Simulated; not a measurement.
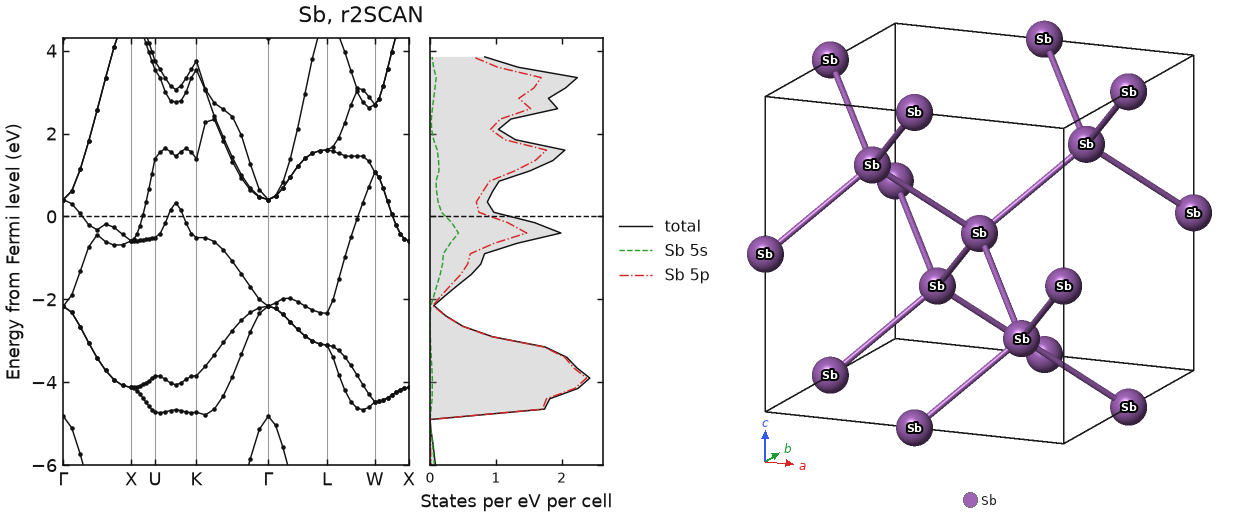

Describe the figure.

Band structure and density of states of Sb, space group Fd-3m (No. 227), 2 atoms in the cell, a structure borrowed from another compound, beside the structure. Computed with an electronic-structure code: DFT with r2SCAN, PAW plane waves, no spin polarisation, 9×9×9 k mesh, Fermi-Dirac smearing of 0.1 eV. Energies are counted from the Fermi level. The path runs straight from each named point to the next. The partial curves are projected on Löwdin-orthogonalised atomic shells.

A metal: 2 bands cross the Fermi level along this path. Bands cross the Fermi level on Γ–X, X–U, U–K, L–W and W–X, and not on K–Γ and Γ–L. At W the nearest levels lie 4.48 eV below and 1.06 eV above the Fermi level. The density of states at the Fermi level is about 1.3 per eV and cell (mean within 0.25 eV), or 0.64 per atom.

The structure was built from a prototype or by substitution, so it need not be a known phase.

Time and hardware: the run behind this (2 atoms in its input) took 31 s of wall time on one thread (processor not recorded). The program was a development build.
